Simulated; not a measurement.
Single-point calculation of Y

System: Y (Pm-3m, 1 atom in the cell).
Method: DFT, RPBE, plane waves (420 eV) with PAW, scalar-relativistic, no spin polarisation.

It belongs to a series of runs on one base structure; here: volume × 1.0. Figures and captions count atoms from 1; the log counts them from 0 in places.

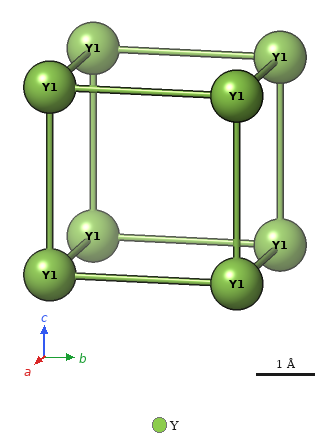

*The structure (ball-and-stick view of the cell of the calculation, seen slightly off an axis; atoms are numbered from 1 in the order of the input).*

### Summary

```json
{"quantity": "outcome", "value": "converged"}
{"quantity": "space group (tolerance 0.01 Å)", "value": "Pm-3m (221)"}
{"quantity": "electrons treated", "value": "11"}
{"quantity": "free energy", "value": "−3854.7045 eV"}
{"quantity": "Fermi energy", "value": "8.234 eV"}
{"quantity": "pressure", "value": "−0.07 GPa"}
{"quantity": "hardware", "value": "2 threads of Intel Xeon @ 2.90GHz (Ice Lake), 192 GiB of memory available, shared host"}
{"quantity": "wall time", "value": "0.99 s (CPU time 1.6 s)"}
{"quantity": "peak memory", "value": "0.35 GiB"}
```

### Input
```yaml
crystal:
  lattice:
    - [3.3243550648, 0.0, 0.0]
    - [0.0, 3.3243550648, 0.0]
    - [0.0, 0.0, 3.3243550648]
  atoms:
    - { symbol: "Y", position: [0.0, 0.0, 0.0] }
hamiltonian:
  xc: rpbe
  pseudopotentials:
    kind: paw
    paw:
      "Y": "pseudopotentials/Y.paw"
basis:
  ecutwfc: 420
  fft_grid_basis: typed
kpoints:
  mp_grid: { grid: [11, 11, 11], shift: [0, 0, 0] }
magnetization:
  spin_polarized: false
scf:
  occupations: { method: fermi_dirac, width: 0.1 }
  lower_state_search: "off"
output:
  stress: true
  write_density: true
  write_potential: true
  elf: true
  volumetric_format: npy
```

Launch command:
```bash
dft run input.yaml --threads 2 --pin off --max-ram 5120MiB --backend cpu --events-out ev --progress --plain --runs-dir out
```

### What the program printed
```
Engine: dft, x86_64-unknown-linux-gnu
Pseudopotentials: kind: paw
Pseudopotential: Y, paw, valence charge 11, recommended cutoff 420 eV (normal), [file]
Functional definition: RPBE
  parameter kappa = 0.804
  parameter beta = 0.06672455060314922
  exchange = rpbe_x(kappa = kappa, mu = beta*pi^2/3)
  correlation = pbe_c(beta = beta)
Crystal: 1 atoms, lattice volume = 36.739 Å³
Basis set: ecut = 420 eV, 739 PW (Γ)
Bands: 10, of which v1, the nominal top of the filled ones, is band 6 counted from 1 (5 counted from 0)
Symmetry: 48 space group operations
Space group: Pm-3m (ITA 221), of the structure as read, at distance tolerance 3.3e-5 Å
k-points: 56 of 1331
Non-local potential: Y, projectors of the file, l = 0: 3, l = 1: 2, l = 2: 2, l = 3: 1
PAW form: soft (Blöchl's): semilocal exchange-correlation on the pseudo side does not see the compensation charge
PAW frozen core: Y, regenerated for the run's functional, and the local potential with it (the file was generated under x = pbe(κ = 0.804, μ = 0.2195149727645171), c = pbe(β = 0.06672455060314922))
PAW one-centre angular grid: Y, 590 points (default); XC on 64 Gauss nodes
Initial density: superposition of atomic densities (neutral atoms: chi_scale 0, normalization atom), corrected by the library's trained network
Initial wavefunctions: pseudopotential atomic-orbital guess
Functional: x = rpbe, c = pbe(β = 0.06672455060314922)
SCF iter   1: F=—  HF=-3854.704560 eV  |F-HF|=—  |Δ(HF+E_count)|=         —  Δρ=4.53e-3  dr2=6.93e-3  ethr=1.77e-3  ⟨swp⟩=5.1  Hψ=3205  notcnv=0
preconditioner: auto → none  [metal: Δε(μ)=0.011 eV  Ē_g=3.688 eV  σ=0.100 eV  W_gap=0.03  n_scr=6 (ndim 8)  ℏωp=10.6 eV  f_vac=0.000  D(μ)=2.61/eV (n_scr^D=26)  sad-step TF]
SCF iter   2: F=—  HF=-3854.704520 eV  |F-HF|=—  |Δ(HF+E_count)|=   4.08e-5  Δρ=2.83e-3  dr2=3.05e-3  ethr=6.30e-5  ⟨swp⟩=1.0  Hψ=1009  notcnv=0
SCF iter   3: F=—  HF=-3854.704496 eV  |F-HF|=—  |Δ(HF+E_count)|=   2.31e-5  Δρ=4.50e-4  dr2=5.07e-5  ethr=2.77e-5  ⟨swp⟩=2.1  Hψ=678  notcnv=0
SCF iter   4: F=—  HF=-3854.704489 eV  |F-HF|=—  |Δ(HF+E_count)|=   7.29e-6  Δρ=1.10e-4  dr2=5.92e-6  ethr=4.61e-7  ⟨swp⟩=2.0  Hψ=855  notcnv=0
SCF iter   5: F=—  HF=-3854.704488 eV  |F-HF|=—  |Δ(HF+E_count)|=   7.76e-7  Δρ=5.32e-5  dr2=1.45e-6  ethr=5.39e-8  ⟨swp⟩=1.5  Hψ=623  notcnv=0
SCF iter   6: F=-3854.704488 eV  HF=-3854.704488 eV  |F-HF|=6.80e-8  |Δ(HF+E_count)|=   4.22e-7  Δρ=1.57e-5  dr2=9.81e-8  ethr=9.09e-10  ⟨swp⟩=5.9  Hψ=3200  notcnv=0
SCF 1 converged in 6 iterations: F = -3854.704488 eV  dr2 = 9.81e-8
  greatest PAW one-centre occupation: 0.994 electrons in one spin orbital (limit 2), on the Y atom at site 0 (counted from 0), in its partial waves of l = 0
```

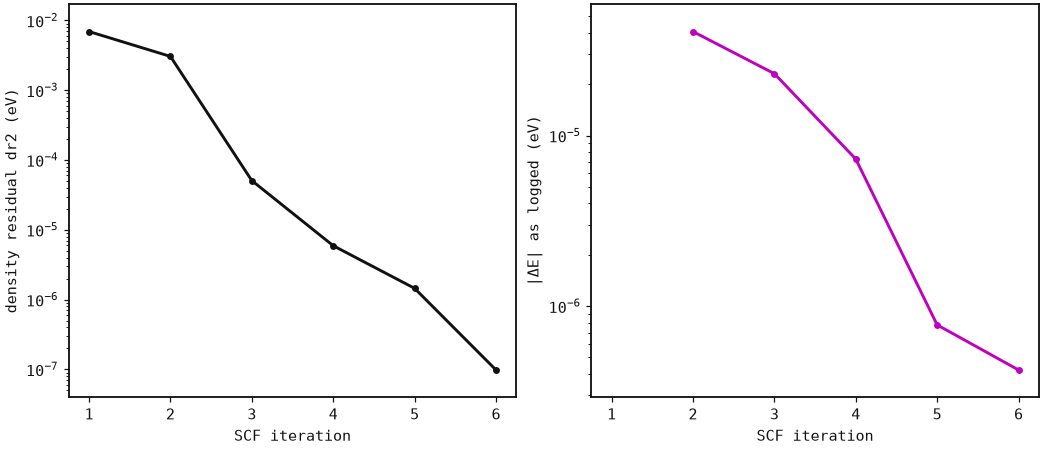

*Convergence of the self-consistent field: density residual dr2 and size of the energy change against the SCF iteration.*

The residual falls at every step.

```
SCF converged after 6 iterations
Free energy (F): -3854.704488 eV
Harris-Foulkes:  -3854.704488 eV  (|F-HF|=6.80e-8)
Internal energy: -3854.621561 eV  (E = F + TS)
E sigma→0 (E₀):  -3854.663025 eV
Entropy (-TS):   -0.082927 eV (-82.927 meV/atom)
Fermi energy:    8.234412 eV
--- Per-component energies (eV) ---
  E_band       = -137.580568
  E_kinetic    = 304.213133
  E_local      = -679.639972  (includes V_loc(G=0)·N_el)
  E_nonlocal   = 49.631346
  E_hartree    = 219.268555
  E_xc         = -172.775187
  E_vxc        = -197.781886  (∫ρ·V_xc dr)
  E_paw        = -2831.707003  (= ΣΔE_a)
  E_vpaw       = -52.531869  (= ΣTr[D̂ρ^β])
  E_aug_tail   = 0.000003  (compensation charges beyond the density's cutoff)
  E_ewald      = -743.540524
  E_core_change = -0.071913  (= ΣΔE_core)
  E_smearing   = -0.082927  (= −TS)
  E_closure    = -0.000000  (closes the sum)
  Σ components = -3854.704488   (vs F -3854.704488, Δ=0.00e0)
--- Stress (GPa, compression-positive) ---
       -0.069951       0.000000      -0.000000
       -0.000000      -0.069951       0.000000
       -0.000000       0.000000      -0.069951
  P = ⅓ Tr σ = -0.0700 GPa (-0.700 kbar)
--- Band table (eV; the first three rows and the last of 56) ---
  k-point 0: bands = ["-34.9084", "-14.6109", "-14.6109", "-14.6109", "3.8793", "7.6993", "7.6993", "13.1276", "13.1276", "13.1276"]
  k-point 1: bands = ["-34.9042", "-14.6598", "-14.6068", "-14.6068", "4.0297", "7.7453", "7.8225", "12.8521", "12.8521", "13.1454"]
  k-point 2: bands = ["-34.8929", "-14.7889", "-14.5958", "-14.5958", "4.4515", "7.8733", "8.1390", "12.2482", "12.2482", "13.1935"]
  k-point 55: bands = ["-34.7551", "-15.0376", "-15.0360", "-15.0360", "7.7143", "7.8353", "7.8353", "13.9168", "13.9168", "13.9481"]
```

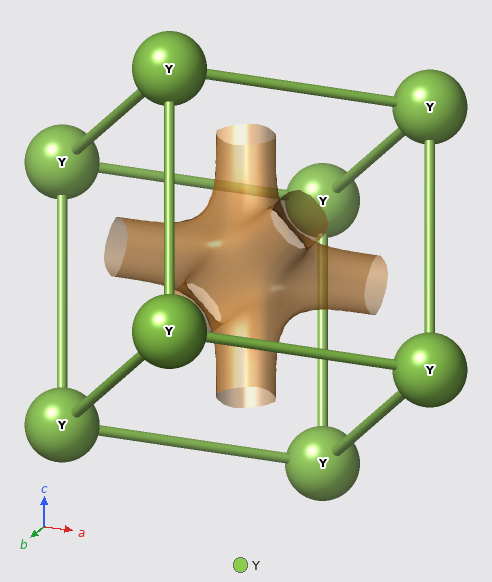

*Isosurface of the ELF at 0.5 (orange), seen at an oblique angle. Core shells and regions of very low density are left out. Sticks mark near contacts. The outline is the cell set on symmetry axes.*

The ELF exceeds this value in one network that runs through the whole crystal, counted in one cell of 1 atoms. Along the contacts the grid gives the following. Y–Y (3.32 Å): the ELF is about 0.15 at the midpoint (no shared electron pair). In a PAW calculation such maps are meaningful between the atoms, not at the nuclei.

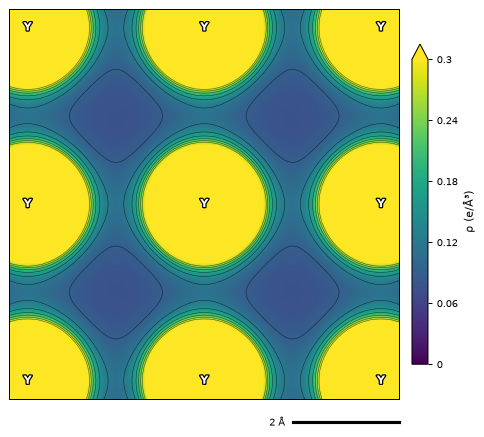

*Valence charge density (pseudo) on the (001) plane of the conventional cell.*

The plane passes through Y nuclei. Y–Y (3.32 Å): the density is about 0.11 e/Å³ at the midpoint. Away from the nuclei the density in this plane falls to 0.08 e/Å³ at its lowest.
